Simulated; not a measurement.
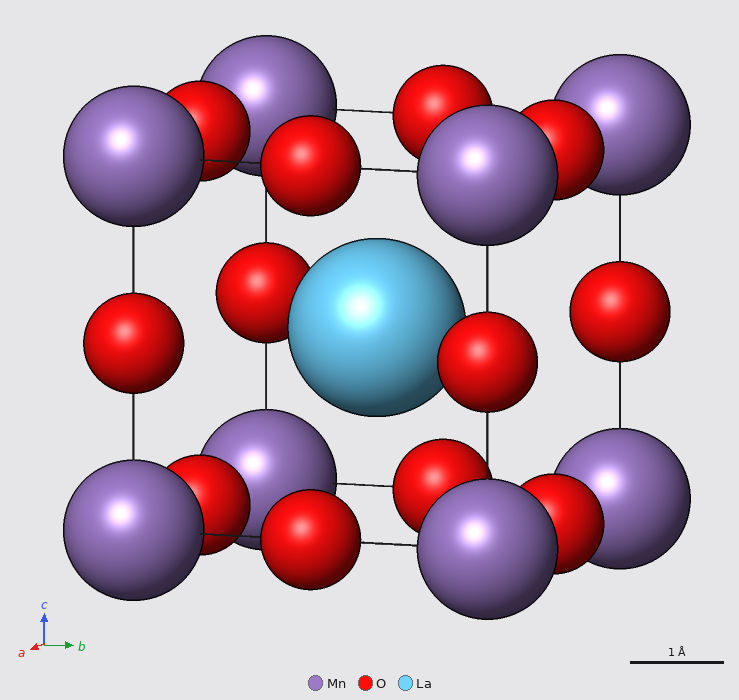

Spheres-only drawing of the structure, looking slightly off an axis. The lines enclose the simulation cell; boundary atoms appear with their images.

```
CELL_PARAMETERS angstrom
4.08851 0.00000 0.00000
0.00000 4.08851 0.00000
0.00000 0.00000 4.08851
ATOMIC_POSITIONS crystal
Mn 0.00000 0.00000 0.00000
O 0.50000 0.00000 0.00000
O 0.00000 0.50000 0.00000
O 0.00000 0.00000 0.50000
La 0.50000 0.50000 0.50000
```

Setup: unnamed code, DFT, PAW plane waves, r2SCAN; a kinetic-energy cutoff of 500 eV, a 6×6×6 grid in reciprocal space, Fermi-Dirac smearing of 0.089 eV, collinear spins. The state is ferromagnetic. The pressure of the cell is -20 GPa.

Q: What charge does Bader's analysis assign to each element?

A: La +2.20 e; Mn +1.77 e; O -1.33 e.

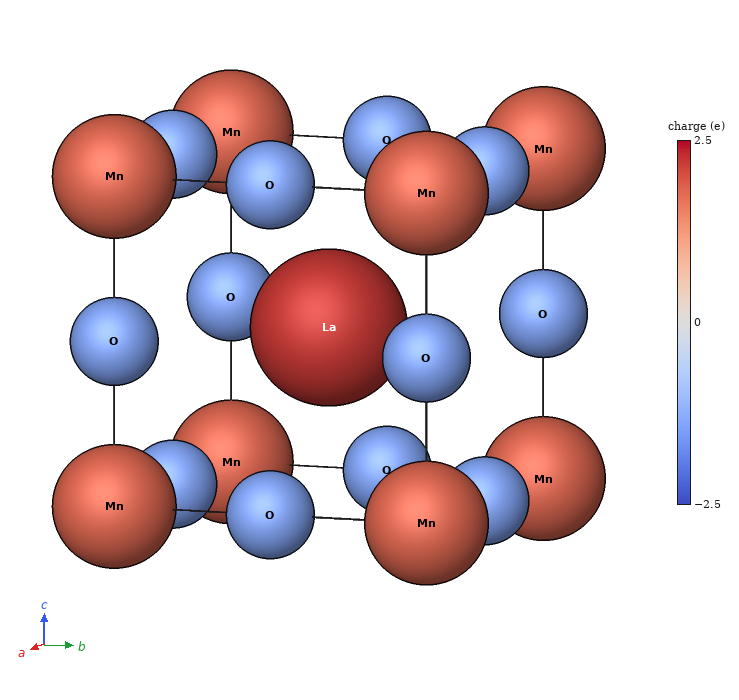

The atoms coloured by those charges.

The model is a generated cell, made by putting these elements into a known structure type (the compound may or may not exist in this form); its atoms and cell weren't optimised. An electronic-structure calculation with the program was run on it.

At this level of theory the cell isn't at rest (stretched, at -20 GPa), so its distances can differ from those at equilibrium, the more so the softer the solid, and its magnetic state may change on relaxation.

The run behind this (5 atoms in its input) took 63 s of wall time on one thread of Arm Neoverse V1. The command was `dft run input.yaml --threads 1 --pin off --max-ram 2560MiB --backend cpu --events-out ev --progress --plain --runs-dir out`. The host was shared, so the time is rough. The program was a development build.
